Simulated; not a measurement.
KI (space group P6_3/mmc, No. 194). Coordinates: the end point of a relaxation with DFT PBE, scalar-relativistic, plane waves, PAW; the starting structure was generated, so it need not be a known form of this composition.

```cif
data_structure
_symmetry_space_group_name_H-M 'P6_3/mmc'
_symmetry_Int_Tables_number 194
_cell_length_a 5.0236
_cell_length_b 5.0236
_cell_length_c 25.5415
_cell_angle_alpha 90.000
_cell_angle_beta 90.000
_cell_angle_gamma 120.000
_cell_volume 558.23
loop_
_atom_site_label
_atom_site_type_symbol
_atom_site_symmetry_multiplicity
_atom_site_Wyckoff_symbol
_atom_site_fract_x
_atom_site_fract_y
_atom_site_fract_z
_atom_site_occupancy
K1 K 2 b 0.00000 0.00000 0.75000 1
I1 I 4 f 0.66667 0.33333 0.83587 1
K2 K 4 f 0.33333 0.66667 0.91805 1
I2 I 2 a 0.00000 0.00000 0.00000 1
```

Describe how the polyhedra about K are linked (bonds: I–K below 4.1 Å).

K(2b): KI6 trigonal prism, sharing edges with twelve neighbours and corners with six neighbours; K(4f): KI6 octahedron, sharing corners with six neighbours and edges with twelve neighbours.

They form a three-dimensional framework of corner- and edge-sharing octahedra and trigonal prisms.

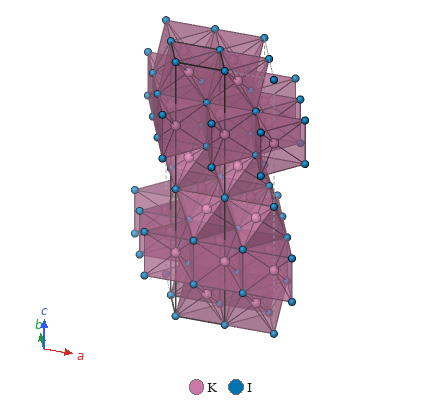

Polyhedra are drawn about K (bonds: I–K below 4.1 Å); other atoms are plain spheres.

Cost: the PBE cell relaxation behind this (12 atoms in its input) needed 2.4 min of wall time on one thread of Arm Neoverse V2, with a peak memory of 0.84 GiB. Command: `dft run input.yaml --threads 1 --pin off --max-ram 2560MiB --backend cpu --events-out ev --progress --plain --runs-dir out`. The host was shared with other jobs. The program was a development build.
